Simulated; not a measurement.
Input file:

```
crystal:
  lattice:
    - [2.936611603, 0.0, 0.0]
    - [0.0, 5.8732232059, 0.0]
    - [0.0, 0.0, 4.1529959563]
  atoms:
    - { symbol: Al, position: [0.0, 0.75, 0.0] }
    - { symbol: "N", position: [0.5, 0.75, 0.25] }
    - { symbol: Al, position: [0.5, 0.0, 0.5] }
    - { symbol: "N", position: [0.0, 0.0, 0.75] }
    - { symbol: Al, position: [0.0, 0.25, 0.0] }
    - { symbol: "N", position: [0.5, 0.25, 0.25] }
    - { symbol: Ga, position: [0.5, 0.5, 0.5] }
    - { symbol: "N", position: [0.0, 0.5, 0.75] }
kpoints:
  mp_grid: { grid: [8, 4, 6] }
hamiltonian:
  xc: pbe
scf:
  occupations: { method: fermi_dirac, width: 0.02 }
relax:
  f_tol: 0.005
  cell: {}
output:
  write_density: true
  write_potential: true
  elf: true
  volumetric_format: npy
```

Run with:

```sh
dft run input.yaml --threads 4 --pin off --max-ram 6451MiB --backend cpu --events-out ev --progress --plain --runs-dir out
```

Below, planes, directions and counts refer to the conventional cell (a = 3.14 Å, b = 6.28 Å, c = 4.44 Å, α = 90.00°, β = 90.00°, γ = 90.00°).

The fields are those of the run's last geometry, not of the input's.

Space group Pmm2; started from the ordered alloy on zincblende lattice prototype, which need not be the ambient phase.

Method: DFT, PBE, plane waves, PAW.

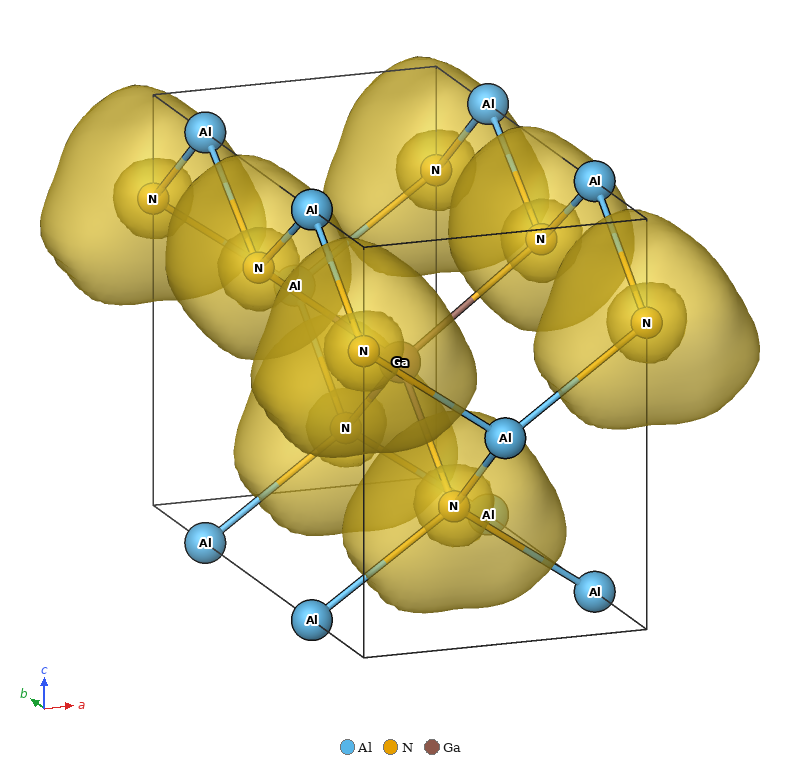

Al₃GaN₄. Isosurface of the electron localisation function at 0.65 (yellow), seen slightly off an axis. Only the valence region is drawn (cores and ρ < 0.01 e/Å³ removed). Sticks mark near contacts.

Core electrons are frozen (PAW), and the valence fields are smoothed inside the atomic spheres.

**What do the ELF domains correspond to?**

The ELF exceeds this value in four regions on N in which the atom's valence shell and bonds are merged, counted in one cell of 8 atoms. Any copies at cell faces, edges or corners count once.

Values along some short contacts:
Al–N (1.90 Å): the ELF peaks at about 0.90 between the atoms; a shared but strongly polarised pair. Ga–N (1.96 Å): the ELF peaks at about 0.85 in the valence shell of N, 0.7 Å from its nucleus, and is about 0.45 at the midpoint.

**Metal or insulator at this level of theory?**

It is gapped, with a Kohn–Sham gap of 3.2 eV at the computed k-points (the band edges may lie off the mesh, which would make the gap smaller).

Run time: the PBE relaxation behind this (8 atoms in its input) took 40 s on 4 threads of Arm Neoverse V2, with a peak memory of 0.46 GiB. The host was shared with other jobs. The program was a development build.
